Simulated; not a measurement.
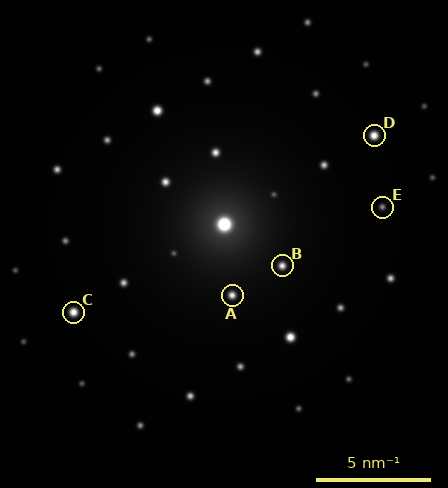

Simulated selected-area electron diffraction pattern (200 kV, kinematic approximation, thin crystal, B = 0.8 Å² for all atoms). The zone axis points towards the electron source and the pattern is seen from the source side.

B4C, space group C2/c (No. 15), a = 4.19 Å, b = 7.80 Å, c = 4.28 Å, β = 108.96°. Structure: coordinates from a relaxation with DFT PBE, scalar-relativistic, plane waves, PAW; the starting structure was generated, so it need not be a known form of this composition.

Spot A is indexed -1 1 1 and spot B -1 -1 1.

Give hkl for C, D, E.

Answer. C = 3A − 3B = 0 6 0 (d = 1.299 Å). D = −3A + 3B = 0 -6 0 (d = 1.299 Å). E = −2A + 3B = -1 -5 1 (d = 1.420 Å).

Give [uvw].

Answer. The cross product of A and B is parallel to [101]; every spot obeys hu + kv + lw = 0.

What are the spacings of A and B and the angle between them?

Answer. d(A) = 3.152 Å, d(B) = 3.152 Å, and the angle is 47.7°.

Cost: the PBE cell relaxation behind this (10 atoms in its input) took 5.5 min of wall time on one thread (processor not recorded). Launch command: `dft run input.yaml --threads 1 --pin off --max-ram 2560MiB --backend cpu --events-out ev --progress --plain --runs-dir out`. The program was a development build.
